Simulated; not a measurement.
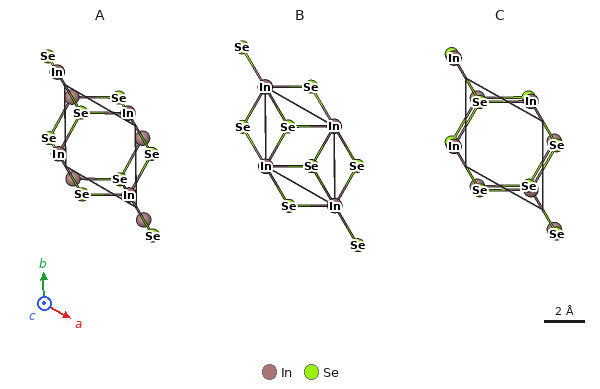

3 geometries from one relaxation of solid InSe (built on the CdTe-36 type type), in shuffled order. Style: ball-and-stick. Shown: the cell of the calculation, along the c axis.

Computed with DFT, PBEsol, plane waves, PAW. (plane-wave cutoff 420 eV; k-point mesh 6 × 6 × 4; occupations fermi dirac; smearing width 0.03 eV; no spin polarisation; cell and atoms relaxed; force threshold 0.01 eV/Å; at most 120 steps)

Order the frames from highest to lowest energy.

Answer. C, A, B. They are steps 0, 10, 21, at +0.884 eV per cell of the calculation, +0.534 eV per cell of the calculation relative to the last. The energy falls by 0.884 eV per cell of the calculation in 19 accepted moves (21 points after the start). Largest force component: 0.08 eV/Å at the start, 0.0003 eV/Å at the end. Pressure: 3.01 GPa at the start and 0.00 GPa at the end. At 2 points the geometry stayed and the basis and grid were re-selected for the new cell (energy shift of 2.7 meV per cell of the calculation at most each time). The largest moves relative to the cell, 1.14 Å, are those of In and Se atoms. Largest moves by element: In 1.14 Å, Se 1.14 Å. The drawn cell changes as follows: a = b 4.424 → 3.978 Å (−10.1 %), c 7.226 → 7.202 Å (−0.3 %), γ 119.4° → 120.0°; the volume changes by −19.9 %. Some distances before and after: In–Se 5.020 → 2.919 Å, In–Se 2.703 → 2.919 Å. New near contacts form: In–Se (5.02 → 2.92 Å). Among the angles between lasting bonds that change: Se–In–Se 114.4° → 180.0°, In–Se–In 104.5° → 76.2°, Se–In–Se 110.2° → 85.9°. The space group (tolerance 0.01 Å) goes from Cmc2_1 (No. 36) to P6_3/mmc (No. 194). Cost: 2.7 min on 2 threads of Arm Neoverse V1, with other jobs on the host, peak memory 0.51 GiB.
